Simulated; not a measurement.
**Geometry relaxation, with input and output: W**

System: W (P6₃/mmc, 2 atoms in the cell).
Method: DFT, PBE, all-electron LAPW, scalar-relativistic, no spin polarisation.

It belongs to a series of runs on one base structure; here: hcp relaxed, LAPW.

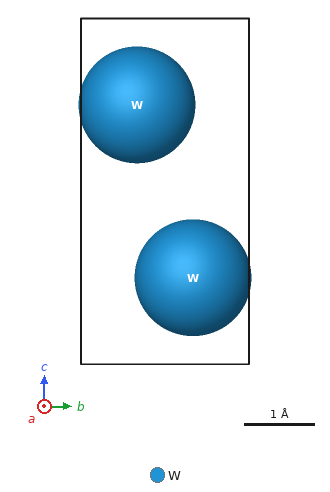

Figure 1. The structure as given in the input (spheres-only view of the cell of the calculation, along the a axis).

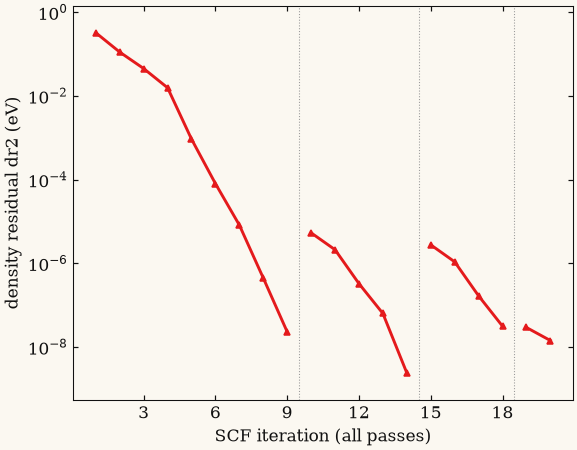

Figure 2. Convergence of the self-consistent field: density residual dr2 against the SCF iteration. The dotted lines part the SCF passes of the relaxation: geometry steps, rejected trials and re-solves on a re-selected basis. The passes take 9, 5, 4 and 2 iterations.

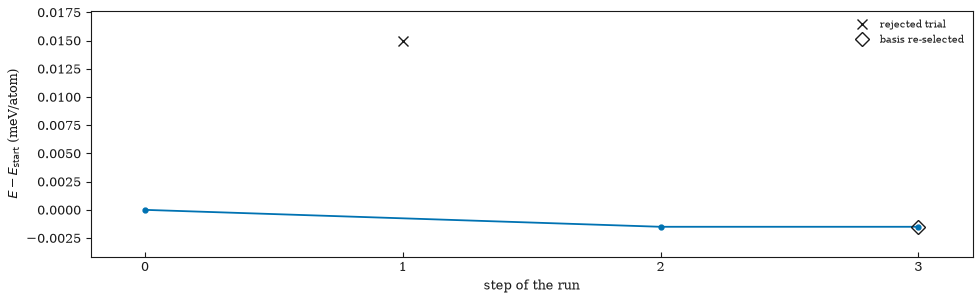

Figure 3. Progress of the relaxation, step by step (the first geometry is step 0 here and step 1 in the log). The energy falls by next to nothing (0.0 meV per atom) in 2 geometry steps. All forces vanish by symmetry, so only the cell relaxes. Pressure: 0.08 GPa at the start and 0.00 GPa at the end. The line search rejected the trial step at point 1 (counted from 0) and went back. No atom moves by more than 0.005 Å. The cell stays as it was. The space group stays P6_3/mmc (No. 194). A last SCF at the same geometry on a re-selected plane-wave basis shifts the energy by next to nothing (0.0 meV per atom). (Atoms are counted from 1 in the order of the input.)

The input that produced these results follows, with the program's output.

## Input
```yaml
crystal:
  lattice:
    - [2.7768047187, 0.0, 0.0]
    - [-1.3884023594, 2.4047834278, 0.0]
    - [0.0, 0.0, 4.946937886]
  atoms:
    - { symbol: W, position: [0.3333333333, 0.6666666667, 0.25] }
    - { symbol: W, position: [0.6666666667, 0.3333333333, 0.75] }
kpoints:
  mp_grid: { grid: [17, 17, 9] }
scf:
  occupations: { method: fermi_dirac, width: 0.05 }
hamiltonian:
  xc: pbe
  pseudopotentials: { kind: all_electron, lapw: { basis_error: 0.0005 } }
output:
  forces: true
  stress: true
  eigenvalues: true
  populations: true
relax:
  f_tol: 0.005
  max_steps: 25
  cell: {}
```

Launch command:
```bash
dft run input.yaml --threads 1 --pin off --max-ram 3072MiB --backend cpu --events-out ev --progress --plain --runs-dir out
```

## What the program printed
```
The last accepted step is kept in [file] (removed where the run ends without a failure and the disk answers)
W: projections on atomic orbitals take those of the free atom 1s2 2s2 2p6 3s2 3p6 3d10 4s2 4p6 4d10 4f14 5s2 5p6 5d4 6s2, of charge +0.00 (hamiltonian.pseudopotentials.projection_atoms)
LAPW: plane waves up to 9.215 Å⁻¹, error target 5.0e-4 eV per atom; small_component_spin mean_spin; W in spheres of 1.347 Å, 44 of its electrons in bands, Dirac shells [] (how accurate: hamiltonian.pseudopotentials.lapw.basis_error, Limitations)
Engine: dft, aarch64-unknown-linux-gnu
Pseudopotentials: kind: all_electron
Pseudopotential: W, LAPW, valence charge 44, lapw/all_electron/scalar/gaussian/W, Koelling and Harmon's equation, gaussian nucleus
Functional definition: PBE
  parameter kappa = 0.804
  parameter beta = 0.06672455060314922
  exchange = pbe_x(kappa = kappa, mu = beta*pi^2/3)
  correlation = pbe_c(beta = beta)
Crystal: 2 atoms, lattice volume = 33.034 Å³
Basis set: ecut = 323.55451015049067 eV, 405 PW (Γ), exchange–correlation at level 2
Bands: 53, of which v1, the nominal top of the filled ones, is band 44 counted from 1 (43 counted from 0)
Symmetry: 24 space group operations
Space group: P63/mmc (ITA 194), of the structure as read, at distance tolerance 3.2e-5 Å
k-points: 165 of 2601
Non-local potential: W, projectors of the file, none
Initial density: superposition of atomic densities (chi_scale 0.1, normalization cell)
Initial wavefunctions: plane waves of lowest kinetic energy (no species holds an atomic orbital)
Functional: x = pbe(κ = 0.804, μ = 0.2195149727645171), c = pbe(β = 0.06672455060314922)
iter 1 solved again at ethr=3.66e-4 eV; its pass at ethr=1.00e-1 eV (dr2=3.22e-1 eV) is discarded
SCF iter   1: F=—  HF=-878403.836030 eV  |F-HF|=—  |Δ(HF+E_count)|=         —  Δρ=3.91e-2  dr2=3.22e-1  ethr=3.66e-4  ⟨swp⟩=2.8  Hψ=52506  notcnv=0
preconditioner: auto → Kerker (q_TF=auto, 3.212 Å⁻¹)  [metal: Δε(μ)=0.010 eV  Ē_g=30.282 eV  σ=0.050 eV  W_gap=0.05  n_scr=22 (ndim 8)  ℏωp=46.6 eV  f_vac=0.000  D(μ)=1.95/eV (n_scr^D=22)]
SCF iter   2: F=—  HF=-878403.489554 eV  |F-HF|=—  |Δ(HF+E_count)|=   3.46e-1  Δρ=2.10e-2  dr2=1.11e-1  ethr=3.66e-4  ⟨swp⟩=2.0  Hψ=27227  notcnv=0
SCF iter   3: F=—  HF=-878403.459038 eV  |F-HF|=—  |Δ(HF+E_count)|=   3.05e-2  Δρ=1.27e-2  dr2=4.49e-2  ethr=1.26e-4  ⟨swp⟩=2.0  Hψ=25840  notcnv=0
SCF iter   4: F=—  HF=-878403.445520 eV  |F-HF|=—  |Δ(HF+E_count)|=         —  Δρ=7.04e-3  dr2=1.56e-2  ethr=5.10e-5  ⟨swp⟩=2.0  Hψ=25386  notcnv=0
the basis was enlarged: its passes take 691.3 KiB over the memory plan, 1 of 1 planned eigensolver slots
iter 5 solved again at ethr=1.05e-6 eV; its pass at ethr=1.77e-5 eV (dr2=9.26e-4 eV) is discarded
SCF iter   5: F=—  HF=-878403.446184 eV  |F-HF|=—  |Δ(HF+E_count)|=   6.65e-4  Δρ=1.66e-3  dr2=9.25e-4  ethr=1.05e-6  ⟨swp⟩=2.0  Hψ=43631  notcnv=0
SCF iter   6: F=—  HF=-878403.446293 eV  |F-HF|=—  |Δ(HF+E_count)|=   1.09e-4  Δρ=5.04e-4  dr2=7.98e-5  ethr=1.05e-6  ⟨swp⟩=2.0  Hψ=25840  notcnv=0
SCF iter   7: F=—  HF=-878403.446287 eV  |F-HF|=—  |Δ(HF+E_count)|=   5.84e-6  Δρ=1.46e-4  dr2=8.16e-6  ethr=9.07e-8  ⟨swp⟩=2.0  Hψ=25840  notcnv=0
SCF iter   8: F=—  HF=-878403.446286 eV  |F-HF|=—  |Δ(HF+E_count)|=   1.48e-6  Δρ=3.69e-5  dr2=4.43e-7  ethr=9.28e-9  ⟨swp⟩=2.0  Hψ=25840  notcnv=0
SCF iter   9: F=-878403.446286 eV  HF=-878403.446286 eV  |F-HF|=1.63e-9  |Δ(HF+E_count)|=   9.20e-8  Δρ=9.70e-6  dr2=2.29e-8  ethr=5.04e-10  ⟨swp⟩=2.0  Hψ=25848  notcnv=0
SCF 1 converged in 9 iterations: F = -878403.446286 eV  dr2 = 2.29e-8
relax step   1: F+E_penalty+E_count = -878403.44628573 eV  Δ(F+E_penalty+E_count) = +0.000e0 eV  max|allowed force component| = 1.850e-16 eV/Å  Δτ_max = 0.0000 Å  P = +0.085 GPa  Ω = 33.034 Å³  (9 SCF iters, accepted)
Crystal: 2 atoms, lattice volume = 33.080 Å³
Basis set: ecut = 323.2523992338555 eV, 405 PW (Γ), exchange–correlation at level 2
Initial density: handed on by an earlier stage of this run
Initial wavefunctions: those handed on with the density
iter 1 solved again at ethr=3.03e-9 eV; its pass at ethr=1.00e-1 eV (dr2=2.66e-6 eV) is discarded
SCF iter   1: F=—  HF=-878403.446259 eV  |F-HF|=—  |Δ(HF+E_count)|=         —  Δρ=1.21e-4  dr2=5.32e-6  ethr=3.03e-9  ⟨swp⟩=5.0  Hψ=46910  notcnv=0
preconditioner: auto → Kerker (q_TF=auto, 3.212 Å⁻¹)  [metal: Δε(μ)=0.014 eV  Ē_g=30.975 eV  σ=0.050 eV  W_gap=0.07  n_scr=22 (ndim 8)  ℏωp=46.6 eV  f_vac=0.000  D(μ)=2.32/eV (n_scr^D=22)]
SCF iter   2: F=—  HF=-878403.446256 eV  |F-HF|=—  |Δ(HF+E_count)|=   2.31e-6  Δρ=7.27e-5  dr2=2.10e-6  ethr=3.03e-9  ⟨swp⟩=2.0  Hψ=25840  notcnv=0
SCF iter   3: F=—  HF=-878403.446256 eV  |F-HF|=—  |Δ(HF+E_count)|=   7.05e-7  Δρ=2.79e-5  dr2=3.25e-7  ethr=2.38e-9  ⟨swp⟩=2.0  Hψ=25840  notcnv=0
SCF iter   4: F=—  HF=-878403.446256 eV  |F-HF|=—  |Δ(HF+E_count)|=   6.38e-8  Δρ=1.21e-5  dr2=6.29e-8  ethr=3.70e-10  ⟨swp⟩=2.0  Hψ=25840  notcnv=0
iter 5 solved again at ethr=2.72e-12 eV; its pass at ethr=7.15e-11 eV (dr2=2.39e-9 eV) is discarded
SCF iter   5: F=-878403.446256 eV  HF=-878403.446256 eV  |F-HF|=1.63e-9  |Δ(HF+E_count)|=   6.00e-8  Δρ=2.89e-6  dr2=2.39e-9  ethr=9.53e-12 (applied; sched 2.72e-12)  ⟨swp⟩=2.0  Hψ=43760  notcnv=0
SCF 2 converged in 5 iterations: F = -878403.446256 eV  dr2 = 2.39e-9
relax step   2: F+E_penalty+E_count = -878403.44625563 eV  Δ(F+E_penalty+E_count) = +3.010e-5 eV  max|allowed force component| = 1.365e-16 eV/Å  Δτ_max = 0.0000 Å  P = -0.286 GPa  Ω = 33.080 Å³  (5 SCF iters, rejected (line search))
Crystal: 2 atoms, lattice volume = 33.045 Å³
Basis set: ecut = 323.4841015079042 eV, 405 PW (Γ), exchange–correlation at level 2
iter 1 solved again at ethr=1.56e-9 eV; its pass at ethr=1.00e-1 eV (dr2=1.37e-6 eV) is discarded
SCF iter   1: F=—  HF=-878403.446291 eV  |F-HF|=—  |Δ(HF+E_count)|=         —  Δρ=8.71e-5  dr2=2.75e-6  ethr=1.56e-9  ⟨swp⟩=5.0  Hψ=46924  notcnv=0
preconditioner: auto → Kerker (q_TF=auto, 3.212 Å⁻¹)  [metal: Δε(μ)=0.003 eV  Ē_g=30.982 eV  σ=0.050 eV  W_gap=0.02  n_scr=22 (ndim 8)  ℏωp=46.6 eV  f_vac=0.000  D(μ)=2.32/eV (n_scr^D=22)]
SCF iter   2: F=—  HF=-878403.446289 eV  |F-HF|=—  |Δ(HF+E_count)|=   1.25e-6  Δρ=5.22e-5  dr2=1.08e-6  ethr=1.56e-9  ⟨swp⟩=2.0  Hψ=25840  notcnv=0
SCF iter   3: F=—  HF=-878403.446289 eV  |F-HF|=—  |Δ(HF+E_count)|=   3.92e-7  Δρ=1.99e-5  dr2=1.66e-7  ethr=1.23e-9  ⟨swp⟩=2.0  Hψ=25840  notcnv=0
SCF iter   4: F=-878403.446289 eV  HF=-878403.446289 eV  |F-HF|=8.50e-8  |Δ(HF+E_count)|=   2.14e-8  Δρ=8.50e-6  dr2=3.13e-8  ethr=1.89e-10  ⟨swp⟩=2.0  Hψ=25840  notcnv=0
SCF 3 converged in 4 iterations: F = -878403.446289 eV  dr2 = 3.13e-8
relax step   3: F+E_penalty+E_count = -878403.44628879 eV  Δ(F+E_penalty+E_count) = -3.066e-6 eV  max|allowed force component| = 4.857e-17 eV/Å  Δτ_max = 0.0000 Å  P = -0.001 GPa  Ω = 33.045 Å³  (4 SCF iters, accepted)
iter 1 solved again at ethr=4.95e-11 eV; its pass at ethr=1.00e-1 eV (dr2=4.36e-8 eV) is discarded
SCF iter   1: F=—  HF=-878403.446289 eV  |F-HF|=—  |Δ(HF+E_count)|=         —  Δρ=8.13e-6  dr2=2.91e-8  ethr=4.95e-11  ⟨swp⟩=6.3  Hψ=55523  notcnv=0
SCF iter   2: F=-878403.446289 eV  HF=-878403.446289 eV  |F-HF|=1.70e-8  |Δ(HF+E_count)|=   1.05e-9  Δρ=5.77e-6  dr2=1.42e-8  ethr=3.31e-11  ⟨swp⟩=2.0  Hψ=25840  notcnv=0
SCF 4 converged in 2 iterations: F = -878403.446289 eV  dr2 = 1.42e-8
relax step   4: F+E_penalty+E_count = -878403.44628875 eV  Δ(F+E_penalty+E_count) = +4.389e-8 eV  max|allowed force component| = 7.864e-17 eV/Å  Δτ_max = 0.0000 Å  P = -0.001 GPa  Ω = 33.045 Å³  stress off target by 1.34e-3 GPa  SCF on the basis re-selected at this cell (its energy is not comparable with the rows above)  (2 SCF iters)
basis re-selected at this cell: Δ(F+E_penalty+E_count) = +4.389e-8 eV, ΔP = +0.000 GPa vs the last step (what re-selecting the basis moved, after the strain that the cell walked since its last selection, with what the two solves' SCF thresholds leave and, on support functions, any second-order correction that the steps lacked; it is no measure of the basis error at this ecutwfc). This SCF's stress stands 1.34e-3 GPa from its target on what of the cell is left free (relax.cell.stress_tol is 5.00e-2 GPa) and its largest allowed force component is 7.86e-17 eV/Å (relax.f_tol is 5.00e-3 eV/Å): within both
SCF converged after 2 iterations
Free energy (F): -878403.446289 eV
Harris-Foulkes:  -878403.446289 eV  (|F-HF|=1.70e-8)
Internal energy: -878403.427851 eV  (E = F + TS)
E sigma→0 (E₀):  -878403.437070 eV
Entropy (-TS):   -0.018438 eV (-9.219 meV/atom)
Fermi energy:    27.498355 eV
--- Per-component energies (eV) ---
  E_band       = -8810.089470
  E_kinetic    = 983766.540572
  E_xc         = -17665.849306
  E_electrostatic = -1844504.119117  (all electrons and nuclei)
  E_smearing   = -0.018438  (= −TS)
  E_closure    = 0.000000  (closes the sum)
  E_atoms      = -878381.577246  (free atoms, spherical and without spin; not in F)
  Σ components = -878403.446289   (vs F -878403.446289, Δ=0.00e0)
  Basis errors (estimates in eV, not in F): energy 1.4e-4 per atom: plane waves 1.2e-4 (6.2e-5 summed), levels above the bands 9.2e-112, relativity 3.6e-8, radial functions 1.6e-5, core shells 4.3e-8; eigenvalues (radial functions only) 4.1e-7; not estimated: angular momenta, meshes, grids; target (lapw.basis_error) 5.0e-4; muffin-tin radii W 1.347 Å
--- Forces (eV/Å), atoms counted from 1 ---
  atom   1  W     -0.00000000     0.00000000    -0.00000000
  atom   2  W      0.00000000    -0.00000000     0.00000000
  max |Σ_I F_I| component: 2.31e-18 eV/Å
--- Stress (GPa, compression-positive) ---
       -0.001343       0.000000       0.000000
        0.000000      -0.001343      -0.000000
        0.000000      -0.000000      -0.000351
  P = ⅓ Tr σ = -0.0010 GPa (-0.010 kbar)
--- Band table (eV; the first three rows and the last of 165) ---
  k-point 0: bands = ["-390.1701", "-390.1701", "-390.1543", "-390.1543", "-390.1543", "-390.1543", "-205.2339", "-205.2339", "-205.2339", "-205.2339", "-205.2067", "-205.2067", "-205.2043", "-205.2043", "-205.2043", "-205.2043", "-46.2116", "-46.1422", "-10.9641", "-10.0677", "-9.8792", "-9.8792", "-9.7873", "-9.7873", "-0.4062", "-0.4062", "-0.4023", "-0.4023", "-0.4017", "-0.3898", "-0.3884", "-0.3866", "-0.3866", "-0.3832", "-0.3715", "-0.3715", "-0.3289", "-0.3281", "18.4531", "21.6251", "25.8084", "27.0613", "27.0613", "27.1882", "27.6303", "27.6303", "29.4905", "29.4905", "31.7500", "31.7500", "36.2175", "40.7396", "41.0233"]
  k-point 1: bands = ["-390.1701", "-390.1701", "-390.1543", "-390.1543", "-390.1543", "-390.1543", "-205.2339", "-205.2339", "-205.2339", "-205.2339", "-205.2067", "-205.2067", "-205.2043", "-205.2043", "-205.2043", "-205.2043", "-46.2096", "-46.1443", "-10.9385", "-10.0963", "-9.8765", "-9.8765", "-9.7901", "-9.7901", "-0.4065", "-0.4065", "-0.4028", "-0.4028", "-0.4014", "-0.3895", "-0.3891", "-0.3857", "-0.3857", "-0.3831", "-0.3716", "-0.3716", "-0.3289", "-0.3281", "18.5704", "21.5927", "25.7574", "26.9293", "27.0441", "27.0441", "27.5843", "27.5843", "29.6012", "29.6012", "31.7324", "31.7324", "36.6545", "40.2698", "41.7199"]
  k-point 2: bands = ["-390.1701", "-390.1701", "-390.1543", "-390.1543", "-390.1543", "-390.1543", "-205.2339", "-205.2339", "-205.2339", "-205.2339", "-205.2067", "-205.2067", "-205.2043", "-205.2043", "-205.2043", "-205.2043", "-46.2036", "-46.1504", "-10.8644", "-10.1781", "-9.8686", "-9.8686", "-9.7982", "-9.7982", "-0.4073", "-0.4073", "-0.4039", "-0.4039", "-0.4007", "-0.3908", "-0.3885", "-0.3833", "-0.3833", "-0.3831", "-0.3720", "-0.3720", "-0.3288", "-0.3282", "18.9098", "21.4675", "25.6238", "26.3403", "27.0138", "27.0138", "27.4638", "27.4638", "29.9009", "29.9009", "31.6569", "31.6569", "37.7844", "39.9491", "42.2018"]
  k-point 164: bands = ["-390.1701", "-390.1701", "-390.1543", "-390.1543", "-390.1543", "-390.1543", "-205.2339", "-205.2339", "-205.2339", "-205.2339", "-205.2067", "-205.2067", "-205.2043", "-205.2043", "-205.2043", "-205.2043", "-46.0656", "-46.0647", "-10.7767", "-10.7675", "-10.6031", "-10.5696", "-10.2094", "-10.2007", "-0.3995", "-0.3985", "-0.3973", "-0.3967", "-0.3963", "-0.3962", "-0.3933", "-0.3928", "-0.3802", "-0.3799", "-0.3747", "-0.3746", "-0.3464", "-0.3464", "23.8532", "23.9888", "24.7234", "24.8761", "26.0654", "26.1329", "28.0249", "28.3675", "31.7186", "31.8783", "36.3701", "36.6135", "37.4544", "37.9343", "39.8720"]
--- Relaxed structure (3 steps of the walk, 2 accepted, 1 SCFs on fresh bases) ---
  F+E_penalty+E_count = -878403.44628875 eV   max|allowed force component| = 7.864e-17 eV/Å   (the final SCF, on the basis selected at the relaxed cell)
  cell:  # Å, volume = 33.0445 Å³
    - [2.7769820128077316, 2.8869410415896045e-11, 1.349403446765171e-20]
    - [-1.3884910064288674, 2.404936968929504, -6.747017233946862e-21]
    - [2.4039915336024217e-20, 9.897748922604978e-34, 4.947921226602257]
  atoms:
    - { symbol: W, position: [0.3333333333333334, 0.6666666666666667, 0.2500000000000001] }
    - { symbol: W, position: [0.6666666666666667, 0.3333333333333335, 0.7500000000000002] }
--- Löwdin populations: 2 sites ---
  site symbol       q [e]
     0      W     73.8779
     1      W     73.8779
  spilling = 0.001649 (of n_electrons = 148.000000)
```

## File populations.tsv
```
# site	symbol	l	j	q
# orbitals = lowdin
# n_electrons = 148.000000
# spilling = 0.001649
# projection_atom_W: 1s2 2s2 2p6 3s2 3p6 3d10 4s2 4p6 4d10 4f14 5s2 5p6 5d4 6s2
0	W	0_1S	-	2.000000
0	W	0_2S	-	1.999983
0	W	0_3S	-	1.999787
0	W	0_4S	-	1.997819
0	W	0_5S	-	1.965422
0	W	0_6S	-	0.916245
0	W	1_2P	-	6.000000
0	W	1_3P	-	5.999999
0	W	1_4P	-	5.999931
0	W	1_5P	-	5.989946
0	W	2_3D	-	10.000000
0	W	2_4D	-	9.999956
0	W	2_5D	-	5.009353
0	W	3_4F	-	13.999506
1	W	0_1S	-	2.000000
1	W	0_2S	-	1.999983
1	W	0_3S	-	1.999787
1	W	0_4S	-	1.997819
1	W	0_5S	-	1.965422
1	W	0_6S	-	0.916245
1	W	1_2P	-	6.000000
1	W	1_3P	-	5.999999
1	W	1_4P	-	5.999931
1	W	1_5P	-	5.989946
1	W	2_3D	-	10.000000
1	W	2_4D	-	9.999956
1	W	2_5D	-	5.009353
1	W	3_4F	-	13.999506
```

## Trajectory as extended XYZ (Å, eV, eV/Å), 4 frames, from step=1 to step=4
```
2
Lattice="2.7768 0.0000 0.0000 -1.3884 2.4048 0.0000 0.0000 0.0000 4.9469" Properties=species:S:1:pos:R:3:forces:R:3 step=1 energy=-878403.44629 pressure_GPa=0.08
W     0.0000    1.6032    1.2367    0.0000   0.0000   0.0000
W     1.3884    0.8016    3.7102    0.0000   0.0000   0.0000
2
Lattice="2.7776 0.0000 0.0000 -1.3888 2.4055 0.0000 0.0000 0.0000 4.9509" Properties=species:S:1:pos:R:3:forces:R:3 step=2 energy=-878403.44626 pressure_GPa=-0.29 accepted=F
W     0.0000    1.6037    1.2377    0.0000   0.0000   0.0000
W     1.3888    0.8018    3.7132    0.0000   0.0000   0.0000
2
Lattice="2.7770 0.0000 0.0000 -1.3885 2.4049 0.0000 0.0000 0.0000 4.9479" Properties=species:S:1:pos:R:3:forces:R:3 step=3 energy=-878403.44629 pressure_GPa=-0.00
W     0.0000    1.6033    1.2370    0.0000   0.0000   0.0000
W     1.3885    0.8016    3.7109    0.0000   0.0000   0.0000
2
Lattice="2.7770 0.0000 0.0000 -1.3885 2.4049 0.0000 0.0000 0.0000 4.9479" Properties=species:S:1:pos:R:3:forces:R:3 step=4 energy=-878403.44629 pressure_GPa=-0.00
W     0.0000    1.6033    1.2370    0.0000   0.0000   0.0000
W     1.3885    0.8016    3.7109    0.0000   0.0000   0.0000
```

## Summary

- outcome: converged
- space group (tolerance 0.01 Å): P6₃/mmc (194)
- electrons in bands: 88
- free energy: −878403.4463 eV
- Fermi energy: 27.498 eV
- pressure: 0.00 GPa
- final volume: 33.04 Å³
- largest force (length of the vector) at the end: under 0.001 eV/Å
- final cell: a = 2.777 Å, b = 2.777 Å, c = 4.948 Å, α = 90.00°, β = 90.00°, γ = 120.00°
- hardware: 1 thread of Arm Neoverse V1, 24 GiB of memory available, shared host
- wall time: 4.6 min
- peak memory: 0.85 GiB

Spin–orbit coupling is left out, which matters for W.
